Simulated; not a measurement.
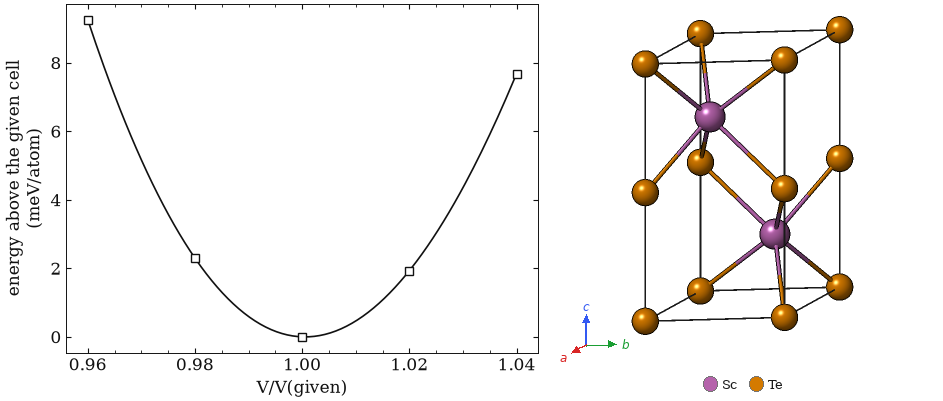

The plot gives the computed energy above the given cell against V/V(given) for ScTe, space group P6_3/mmc (No. 194) (cell built by us, not taken from a database). The conventional cell is drawn beside the plot.

Structure:
```cif
data_structure
_symmetry_space_group_name_H-M 'P 1'
_symmetry_Int_Tables_number 1
_cell_length_a 3.9076
_cell_length_b 3.9076
_cell_length_c 7.3787
_cell_angle_alpha 90.000
_cell_angle_beta 90.000
_cell_angle_gamma 120.000
_cell_volume 97.57
loop_
_atom_site_label
_atom_site_type_symbol
_atom_site_fract_x
_atom_site_fract_y
_atom_site_fract_z
_atom_site_occupancy
Sc1 Sc 0.33333 0.66667 0.25000 1
Sc2 Sc 0.66667 0.33333 0.75000 1
Te1 Te 0.00000 0.00000 0.00000 1
Te2 Te 0.00000 0.00000 0.50000 1
```

Computed with an electronic-structure code: plane-wave density functional theory, PAW datasets, Gaussian smearing 0.05 eV: equation of state, the given zero-pressure cell scaled in volume with shape and atoms relaxed (as far as symmetry leaves them free). Level: BLYP with D3(BJ), no spin polarisation. The state reached is without moments.

- exact exchange fraction: 0
- fraction rule: fixed
- exchange screening: 0 1/Å
- wave cutoff: 420 eV
- k mesh: 6×6×4

V(given) is 24.39 Å³/atom.

From this curve and the settings, what does the calculation give for the pressure at the same points?

The pressure falls from 3.12 GPa at V/V(given) 0.96 to −2.46 GPa at 1.04, and changes sign near 1.00.

| V/V(given) | pressure (GPa) |
| --- | --- |
| 0.96 | 3.12 |
| 0.98 | 1.51 |
| 1.00 | 0.03 |
| 1.02 | −1.28 |
| 1.04 | −2.46 |

Limits of the calculation: no spin-orbit coupling, which matters for these elements.

Run times: 5 of the runs behind this (inputs of 4 atoms) took 3 to 5.5 s of wall time each (median 4.3 s), on 4 threads of Arm Neoverse V1. Launch command: `dft run input.yaml --threads 4 --pin off --max-ram 8192MiB --backend cpu --events-out ev --progress --plain --runs-dir out`. The hosts were shared with other jobs. The program was a development build.
